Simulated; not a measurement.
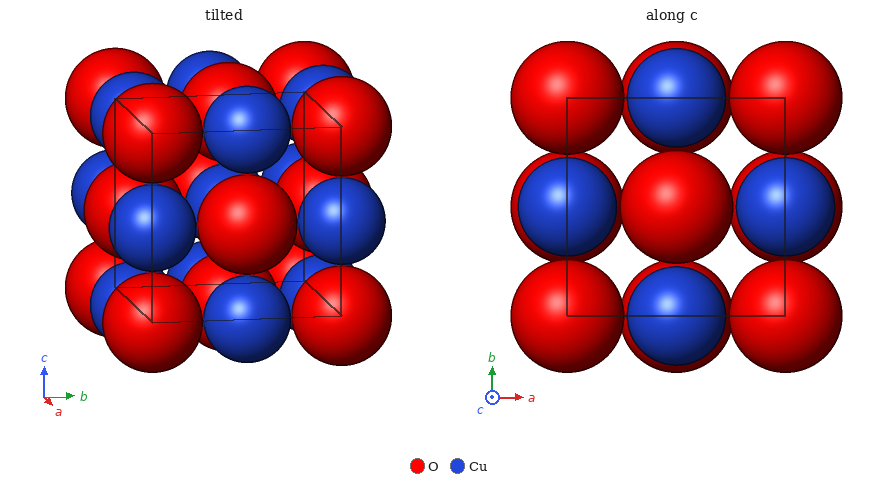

The figure gives a space-filling picture of the atoms, viewed slightly off an axis and along the c axis. Atoms at the boundary of the drawn cell (a repeat of the simulation cell) (the box) are drawn once for each face, edge or corner they touch. Cell: a = 4.25 Å, b = 4.25 Å, c = 4.24 Å, α = 90.00°, β = 90.00°, γ = 90.00°.

Starting structure: a random cell made by a generator, so it need not be a real form of the compound. Earlier steps of the study, as a rule a relaxation of our own, may have changed the cell and positions, so they can lie some per cent off the listed ones. It went into a calculation with the program.

### Describe the arrangement of the atoms.

The solid is CuO. Within 0.01 Å the space group is Fm-3m (No. 225), face-centred cubic: rock salt (NaCl type). There are 8 atoms in the cell: 4 Cu, 4 O. O is coordinated by six Cu in an octahedral arrangement at about 2.1 Å. The coordination shell of Cu holds six O in an octahedral arrangement at about 2.1 Å.

The numbers come from DFT PBE, scalar-relativistic, plane waves, PAW, using a kinetic-energy cutoff of 420 eV, k-points about 0.11 Å⁻¹ apart, Gaussian smearing of 0.1 eV, no spin polarisation.

### Metal or not?

No gap: in this calculation bands cross the Fermi level.

### What does a Bader analysis give?

Cu +1.06 e; O -1.06 e.

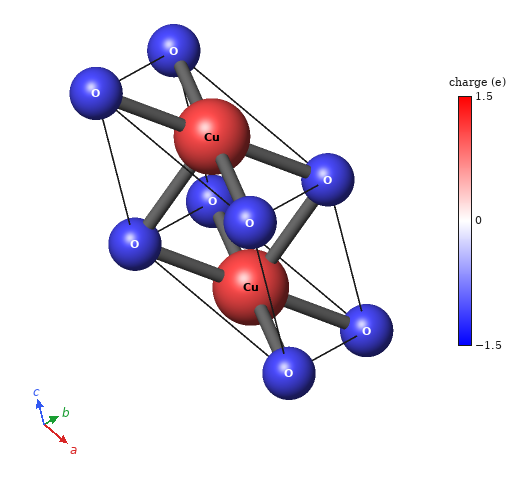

The atoms coloured by those charges. The run's cell of 2 atoms is drawn, so axes and origin can differ from the first picture.

### Can this geometry be taken as optimised?

Yes. All forces vanish to within 0.01 eV/Å. The pressure is 0.0 GPa, close to zero.

Time and hardware: a run of the PBE single point behind this (2 atoms in its input) took 71 s of wall time on one thread of Intel Xeon Platinum 8259CL (Skylake/Cascade Lake), with a peak memory of 0.88 GiB. The command was `dft run input.yaml --threads 1 --pin off --max-ram 2560MiB --backend cpu --events-out ev --progress --plain --runs-dir out`. The host was shared, and the program was a development build.
